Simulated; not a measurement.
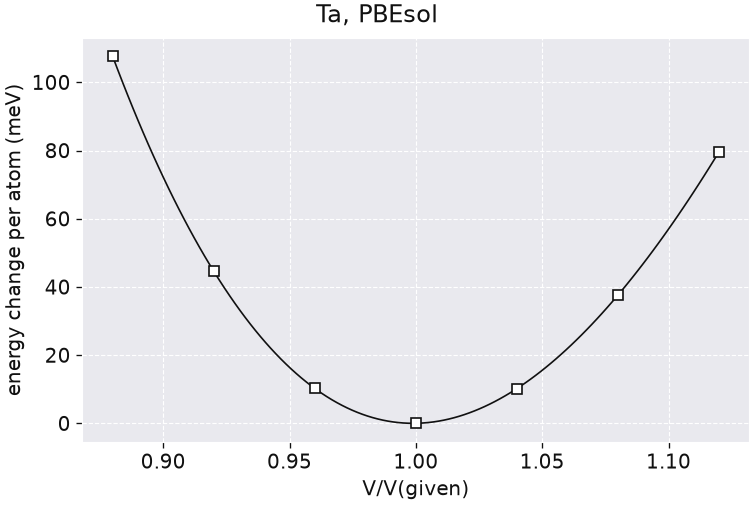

Plotted: energy change per atom against V/V(given) for Ta, space group Fd-3m (No. 227).

The given structure:
```
Ta
1.0
     0.00000    3.00234    3.00234
     3.00234    0.00000    3.00234
     3.00234    3.00234    0.00000
Ta
2
Direct
  0.12500 0.12500 0.12500
  0.87500 0.87500 0.87500
```

Method: plane-wave DFT, scalar-relativistic PAW made under PBE with cores redone for the functional, no dispersion; the given relaxed cell is scaled uniformly, energy at zero smearing counts from the unscaled cell, pressure at the given Fermi-Dirac smearing is positive in compression. Level: PBEsol, no spin polarisation.

wave cutoff 420 eV; smearing width 0.1 eV; k mesh 10×10×10.

V(given) is 27.06 Å³/atom.

This calculation gives: equilibrium volume 27.03 Å³/atom and bulk modulus 75.6 GPa.

Now the level changes from PBEsol to revPBE, each curve being scaled from that level's own relaxed cell. Predict the effect.

The equilibrium volume rises from 27.03 to 28.96 Å³/atom (+7.1 %) and the bulk modulus falls from 75.6 to 67.5 GPa (−11 %).

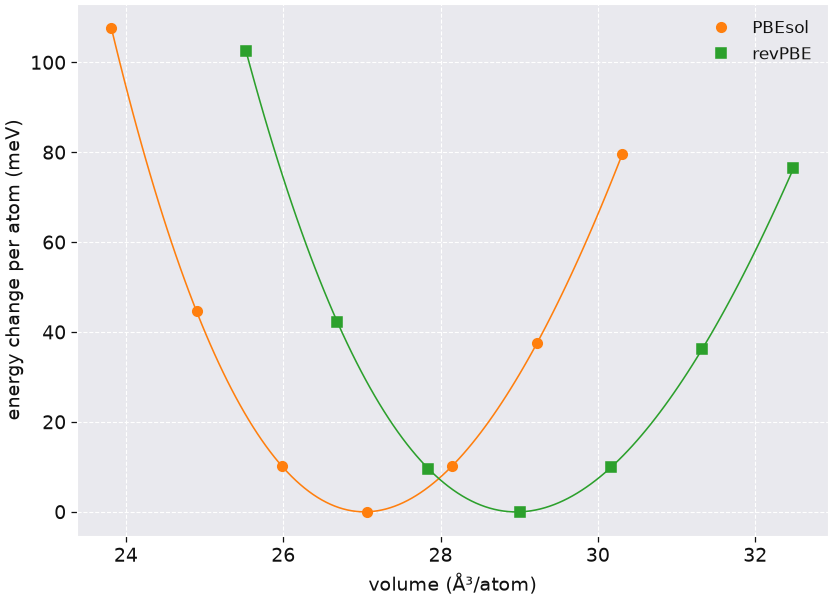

The two results together.

V0 and the bulk modulus come from third-order Birch–Murnaghan fits.

Wall-clock times with 2 atoms in the input: PBEsol equation of state (7 runs), 0.93 to 1.7 s each on 2 threads (processor not recorded); revPBE equation of state (7 runs), 0.88 to 1.6 s each on 2 threads of Arm Neoverse V2. This isn't a like-for-like benchmark. Some hosts were shared with other jobs. The program was a development build.
